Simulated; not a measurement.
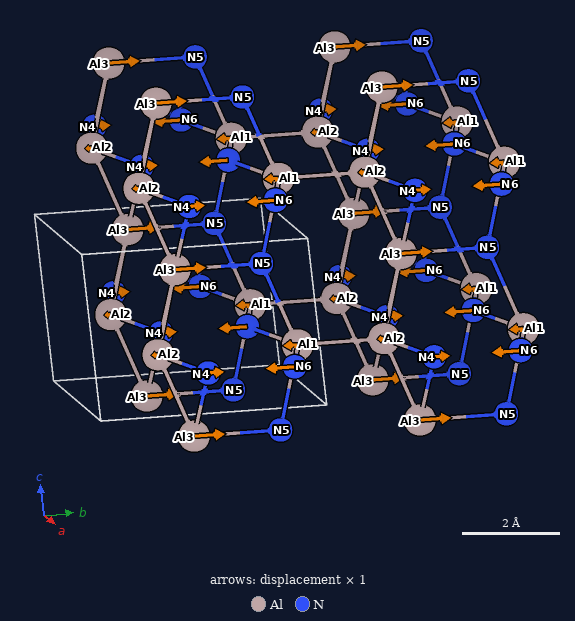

A relaxation of crystalline AlN (a generated structure, set up in P2) (coarse preliminary run). The starting structure is drawn; orange arrows show the displacements (the part carried along by the change of the cell is left out), at their true length.

A ball-and-stick model of the cell of the calculation, repeated 2 × 2 × 2 with one cell outlined, seen slightly off an axis.

The calculation used an electronic-structure code, DFT PBE, scalar-relativistic, plane waves, PAW.

Input
```yaml
crystal:
  lattice:
    - [3.52220834, 0.0, 0.0]
    - [0.0, 4.88712962, 0.0]
    - [-1.42344444, 0.0, 3.22176311]
  atoms:
    - { symbol: Al, position: [0.5, 0.80866071, 0.5] }
    - { symbol: Al, position: [0.5, 0.19133929, 0.5] }
    - { symbol: Al, position: [0.5, 0.30866086, 0.0] }
    - { symbol: "N", position: [0.0, 0.30866086, 0.5] }
    - { symbol: "N", position: [0.5, 0.69133914, 0.0] }
    - { symbol: "N", position: [0.0, 0.69133914, 0.5] }
basis:
  ecutwfc: 420
kpoints:
  mp_grid: { grid: [6, 4, 6] }
hamiltonian:
  xc: pbe
scf:
  occupations: { method: gaussian, width: 0.1 }
  lower_state_search: "off"
output:
  forces: true
  stress: true
  eigenvalues: true
relax:
  adjacent_minimum: "off"
  f_tol: 0.04
  max_steps: 70
  cell: { stress_tol: 0.4 }
```

Run as
```bash
dft run input.yaml --threads 1 --pin off --max-ram 2560MiB --backend cpu --events-out ev --progress --plain --runs-dir out
```

Describe the change and its energy.

Answer. Al3 moves most relative to the cell: 0.72 Å along +b. By element the largest moves are Al 0.72 Å, N 0.67 Å. The volume changes by +48.4 %, with a 3.522 → 3.305 Å (−6.2 %), b 4.887 → 6.379 Å (+30.5 %), c 3.522 → 4.016 Å (+14.0 %), β 113.8° → 103.6°. Some distances before and after: Al1–Al2 1.870 → 2.622 Å, Al2–Al3 1.852 → 2.595 Å, N4–N6 1.870 → 1.376 Å, N5–N6 1.923 → 2.404 Å. New near contacts form: N4–N6 (1.87 → 1.38 Å). Bond angles that change, for instance: Al2–Al3–Al2 143.9° → 101.4°, N4–Al2–N4 143.9° → 103.0°, Al2–N4–Al2 143.9° → 103.0°. The space group stays P2 (No. 3). After 12 accepted moves (16 points after the start) the energy has fallen by 12.148 eV per cell of the calculation. Largest force component: 11 eV/Å at the start, 0.023 eV/Å at the end. Pressure: 94.09 GPa at the start and 0.01 GPa at the end. The line search rejected the trial steps at points 6, 9 of the run, counted from 0. The SCF was repeated twice at an unchanged geometry on a basis and grid sized afresh for the cell, which shifted the energy by 0.602 eV per cell of the calculation at most. The run took 2.6 min on 1 thread of Arm Neoverse V1, with other jobs on the host, peak memory 0.39 GiB.
